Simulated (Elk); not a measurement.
Run report: AgPd₃, single-point calculation (part 2 of 2)

The same run, continued: AgPd₃ (defect cell, 4 atoms in the cell); DFT, LDA (Perdew-Wang), all-electron APW+lo, Dirac cores, scalar-relativistic bands, no spin polarisation (Elk 11.2.3 (patched build)); R·Gmax 7, 7×7×7 k-mesh. It belongs to a series of runs on one base structure; here: atom 1 (Pd) replaced by Ag.

Geometry of the input (Å; fractional positions):
```
3.9470  0.0000  0.0000
0.0000  3.9470  0.0000
0.0000  0.0000  3.9470
Ag 0.0000  0.0000  0.0000
Pd 0.5000  0.5000  0.0000
Pd 0.5000  0.0000  0.5000
Pd 0.0000  0.5000  0.5000
```

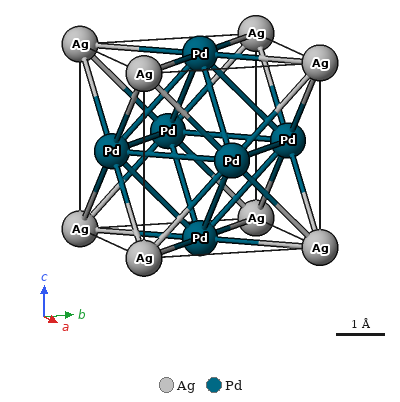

**Figure 1.** The structure as given in the input (ball-and-stick view of the cell of the calculation, seen slightly off an axis).

**INFO.OUT, continued**
```
Charges :
 core                        :    112.0000000
 valence                     :    73.00000000
 interstitial                :    5.633167845
 muffin-tins (core leakage)
  species : 1 (Ag)
   atom 1                    :    46.12358642     ( -0.1140098902E-05)
  species : 2 (Pd)
   atom 1                    :    44.41441524     ( -0.2337976298E-05)
   atom 2                    :    44.41441524     ( -0.2337976298E-05)
   atom 3                    :    44.41441524     ( -0.2337976298E-05)
 total in muffin-tins        :    179.3668322
 total calculated charge     :    184.9988679
 total charge                :    185.0000000
 error                       :   0.1132119165E-02

RMS change in Kohn-Sham potential (target) :   0.2699191603     (  0.1000000000E-05)
Absolute change in total energy (target)   :    1.796682661     (  0.1000000000E-04)

[... loops left out ...]

┌──────────────────┐
│ Loop number : 17 │
└──────────────────┘

Energies :
 Fermi                       :     0.25807570747320
 sum of occupied eigenvalues :     -12221.007505705
 electron kinetic            :      21348.415288366
 core electron kinetic       :      20628.715065182
 Coulomb                     :     -41225.044061211
 Coulomb potential           :     -32823.257321802
 nuclear-nuclear             :     -2629.8812821587
 electron-nuclear            :     -44455.582247343
 Hartree                     :      5860.4194682915
 Madelung                    :     -24813.415400309
 xc potential                :     -746.16547226933
 exchange                    :     -545.21944809519
 correlation                 :     -17.560530212549
 electron entropic           :    -0.34277737195071E-02
 total energy                :     -20439.412178926

Charges :
 core                        :    112.0000000
 valence                     :    73.00000000
 interstitial                :    4.691863362
 muffin-tins (core leakage)
  species : 1 (Ag)
   atom 1                    :    45.83252270     ( -0.1140244784E-05)
  species : 2 (Pd)
   atom 1                    :    44.82520465     ( -0.2338693854E-05)
   atom 2                    :    44.82520465     ( -0.2338693854E-05)
   atom 3                    :    44.82520465     ( -0.2338693854E-05)
 total in muffin-tins        :    180.3081366
 total calculated charge     :    184.9988278
 total charge                :    185.0000000
 error                       :   0.1172161329E-02

RMS change in Kohn-Sham potential (target) :   0.5613502613E-07 (  0.1000000000E-05)
Absolute change in total energy (target)   :   0.3699351510E-06 (  0.1000000000E-04)

Convergence targets achieved

┌──────────────────┐
│ Loop number : 18 │
└──────────────────┘

Energies :
 Fermi                       :     0.25807559222797
 sum of occupied eigenvalues :     -12221.007525574
 electron kinetic            :      21348.415269897
 core electron kinetic       :      20628.715047924
 Coulomb                     :     -41225.044057762
 Coulomb potential           :     -32823.257318773
 nuclear-nuclear             :     -2629.8812821587
 electron-nuclear            :     -44455.582242994
 Hartree                     :      5860.4194673904
 Madelung                    :     -24813.415398376
 xc potential                :     -746.16547669712
 exchange                    :     -545.21944799464
 correlation                 :     -17.560530208038
 electron entropic           :    -0.34277727216651E-02
 total energy                :     -20439.412193841

Charges :
 core                        :    112.0000000
 valence                     :    73.00000000
 interstitial                :    4.691863862
 muffin-tins (core leakage)
  species : 1 (Ag)
   atom 1                    :    45.83252268     ( -0.1140244713E-05)
  species : 2 (Pd)
   atom 1                    :    44.82520449     ( -0.2338694568E-05)
   atom 2                    :    44.82520449     ( -0.2338694568E-05)
   atom 3                    :    44.82520449     ( -0.2338694568E-05)
 total in muffin-tins        :    180.3081361
 total calculated charge     :    184.9988278
 total charge                :    185.0000000
 error                       :   0.1172161091E-02

┌──────────────────────────────┐
│ Self-consistent loop stopped │
└──────────────────────────────┘

Wrote STATE.OUT
```

**File EVALCORE.OUT**
```
Species :    1 (Ag), atom :    1
 n =  1, l =  0, k =  1 :   -928.7993620
 n =  2, l =  0, k =  1 :   -136.4225568
 n =  2, l =  1, k =  1 :   -126.8267158
 n =  2, l =  1, k =  2 :   -120.3930094
 n =  3, l =  0, k =  1 :   -24.67180323
 n =  3, l =  1, k =  1 :   -20.84997743
 n =  3, l =  1, k =  2 :   -19.71427951
 n =  3, l =  2, k =  2 :   -12.92192617
 n =  3, l =  2, k =  3 :   -12.69292794

Species :    2 (Pd), atom :    1
 n =  1, l =  0, k =  1 :   -886.1768193
 n =  2, l =  0, k =  1 :   -129.1296151
 n =  2, l =  1, k =  1 :   -119.8290758
 n =  2, l =  1, k =  2 :   -113.9800784
 n =  3, l =  0, k =  1 :   -23.01073250
 n =  3, l =  1, k =  1 :   -19.33603734
 n =  3, l =  1, k =  2 :   -18.31612710
 n =  3, l =  2, k =  2 :   -11.78433970
 n =  3, l =  2, k =  3 :   -11.58071562

Species :    2 (Pd), atom :    2
 n =  1, l =  0, k =  1 :   -886.1768193
 n =  2, l =  0, k =  1 :   -129.1296151
 n =  2, l =  1, k =  1 :   -119.8290758
 n =  2, l =  1, k =  2 :   -113.9800784
 n =  3, l =  0, k =  1 :   -23.01073250
 n =  3, l =  1, k =  1 :   -19.33603734
 n =  3, l =  1, k =  2 :   -18.31612710
 n =  3, l =  2, k =  2 :   -11.78433970
 n =  3, l =  2, k =  3 :   -11.58071562

Species :    2 (Pd), atom :    3
 n =  1, l =  0, k =  1 :   -886.1768193
 n =  2, l =  0, k =  1 :   -129.1296151
 n =  2, l =  1, k =  1 :   -119.8290758
 n =  2, l =  1, k =  2 :   -113.9800784
 n =  3, l =  0, k =  1 :   -23.01073250
 n =  3, l =  1, k =  1 :   -19.33603734
 n =  3, l =  1, k =  2 :   -18.31612710
 n =  3, l =  2, k =  2 :   -11.78433970
 n =  3, l =  2, k =  3 :   -11.58071562
```

**File LINENGY.OUT**
```
Species : 1 (Ag), atom : 1
 APW functions :
  l = 0, energy derivative = 0 :   0.1500000000
  l = 1, energy derivative = 0 :   0.1500000000
  l = 2, energy derivative = 0 :   0.1500000000
  l = 3, energy derivative = 0 :   0.1500000000
  l = 4, energy derivative = 0 :   0.1500000000
  l = 5, energy derivative = 0 :   0.1500000000
  l = 6, energy derivative = 0 :   0.1500000000
  l = 7, energy derivative = 0 :   0.1500000000
  l = 8, energy derivative = 0 :   0.1500000000
 local-orbital functions :
  l.o. = 1, l = 0, energy derivative = 0 :   0.1500000000
  l.o. = 1, l = 0, energy derivative = 1 :   0.1500000000
  l.o. = 2, l = 1, energy derivative = 0 :   0.1500000000
  l.o. = 2, l = 1, energy derivative = 1 :   0.1500000000
  l.o. = 3, l = 2, energy derivative = 0 :   0.1500000000
  l.o. = 3, l = 2, energy derivative = 1 :   0.1500000000
  l.o. = 4, l = 0, energy derivative = 0 :   0.1500000000
  l.o. = 4, l = 0, energy derivative = 0 :   -3.091476224
  l.o. = 5, l = 1, energy derivative = 0 :   0.1500000000
  l.o. = 5, l = 1, energy derivative = 0 :   -1.751564348
  l.o. = 6, l = 2, energy derivative = 0 :   0.1500000000
  l.o. = 6, l = 2, energy derivative = 0 :   0.1536739206

Species : 2 (Pd), atom : 1
 APW functions :
  l = 0, energy derivative = 0 :   0.1500000000
  l = 1, energy derivative = 0 :   0.1500000000
  l = 2, energy derivative = 0 :   0.1500000000
  l = 3, energy derivative = 0 :   0.1500000000
  l = 4, energy derivative = 0 :   0.1500000000
  l = 5, energy derivative = 0 :   0.1500000000
  l = 6, energy derivative = 0 :   0.1500000000
  l = 7, energy derivative = 0 :   0.1500000000
  l = 8, energy derivative = 0 :   0.1500000000
 local-orbital functions :
  l.o. = 1, l = 0, energy derivative = 0 :   0.1500000000
  l.o. = 1, l = 0, energy derivative = 1 :   0.1500000000
  l.o. = 2, l = 1, energy derivative = 0 :   0.1500000000
  l.o. = 2, l = 1, energy derivative = 1 :   0.1500000000
  l.o. = 3, l = 2, energy derivative = 0 :   0.1500000000
  l.o. = 3, l = 2, energy derivative = 1 :   0.1500000000
  l.o. = 4, l = 0, energy derivative = 0 :   0.1500000000
  l.o. = 4, l = 0, energy derivative = 0 :   -2.817870885
  l.o. = 5, l = 1, energy derivative = 0 :   0.1500000000
  l.o. = 5, l = 1, energy derivative = 0 :   -1.560520303
  l.o. = 6, l = 2, energy derivative = 0 :   0.1500000000
  l.o. = 6, l = 2, energy derivative = 0 :   0.2270958742

Species : 2 (Pd), atom : 2
 APW functions :
  l = 0, energy derivative = 0 :   0.1500000000
  l = 1, energy derivative = 0 :   0.1500000000
  l = 2, energy derivative = 0 :   0.1500000000
  l = 3, energy derivative = 0 :   0.1500000000
  l = 4, energy derivative = 0 :   0.1500000000
  l = 5, energy derivative = 0 :   0.1500000000
  l = 6, energy derivative = 0 :   0.1500000000
  l = 7, energy derivative = 0 :   0.1500000000
  l = 8, energy derivative = 0 :   0.1500000000
 local-orbital functions :
  l.o. = 1, l = 0, energy derivative = 0 :   0.1500000000
  l.o. = 1, l = 0, energy derivative = 1 :   0.1500000000
  l.o. = 2, l = 1, energy derivative = 0 :   0.1500000000
  l.o. = 2, l = 1, energy derivative = 1 :   0.1500000000
  l.o. = 3, l = 2, energy derivative = 0 :   0.1500000000
  l.o. = 3, l = 2, energy derivative = 1 :   0.1500000000
  l.o. = 4, l = 0, energy derivative = 0 :   0.1500000000
  l.o. = 4, l = 0, energy derivative = 0 :   -2.817870885
  l.o. = 5, l = 1, energy derivative = 0 :   0.1500000000
  l.o. = 5, l = 1, energy derivative = 0 :   -1.560520303
  l.o. = 6, l = 2, energy derivative = 0 :   0.1500000000
  l.o. = 6, l = 2, energy derivative = 0 :   0.2270958742

Species : 2 (Pd), atom : 3
 APW functions :
  l = 0, energy derivative = 0 :   0.1500000000
  l = 1, energy derivative = 0 :   0.1500000000
  l = 2, energy derivative = 0 :   0.1500000000
  l = 3, energy derivative = 0 :   0.1500000000
  l = 4, energy derivative = 0 :   0.1500000000
  l = 5, energy derivative = 0 :   0.1500000000
  l = 6, energy derivative = 0 :   0.1500000000
  l = 7, energy derivative = 0 :   0.1500000000
  l = 8, energy derivative = 0 :   0.1500000000
 local-orbital functions :
  l.o. = 1, l = 0, energy derivative = 0 :   0.1500000000
  l.o. = 1, l = 0, energy derivative = 1 :   0.1500000000
  l.o. = 2, l = 1, energy derivative = 0 :   0.1500000000
  l.o. = 2, l = 1, energy derivative = 1 :   0.1500000000
  l.o. = 3, l = 2, energy derivative = 0 :   0.1500000000
  l.o. = 3, l = 2, energy derivative = 1 :   0.1500000000
  l.o. = 4, l = 0, energy derivative = 0 :   0.1500000000
  l.o. = 4, l = 0, energy derivative = 0 :   -2.817870885
  l.o. = 5, l = 1, energy derivative = 0 :   0.1500000000
  l.o. = 5, l = 1, energy derivative = 0 :   -1.560520303
  l.o. = 6, l = 2, energy derivative = 0 :   0.1500000000
  l.o. = 6, l = 2, energy derivative = 0 :   0.2270958742
```

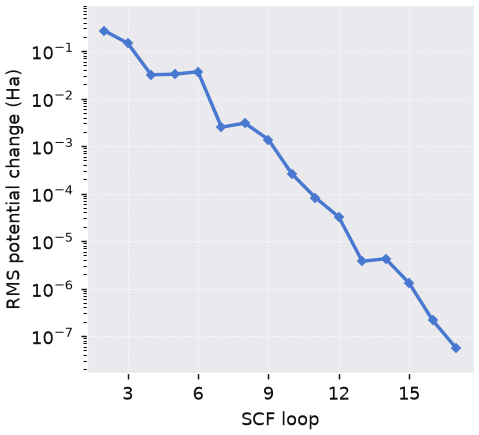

**Figure 2.** Convergence of the self-consistent field: RMS potential change against the SCF loop. The residual falls almost steadily, with no more than small rises.

Cost: the Elk run behind this (4 atoms in its input) needed 17 s on one thread of Arm Neoverse V1. Launch command: `OMP_NUM_THREADS=1 elk`. The host was shared with other jobs, which can slow a run.
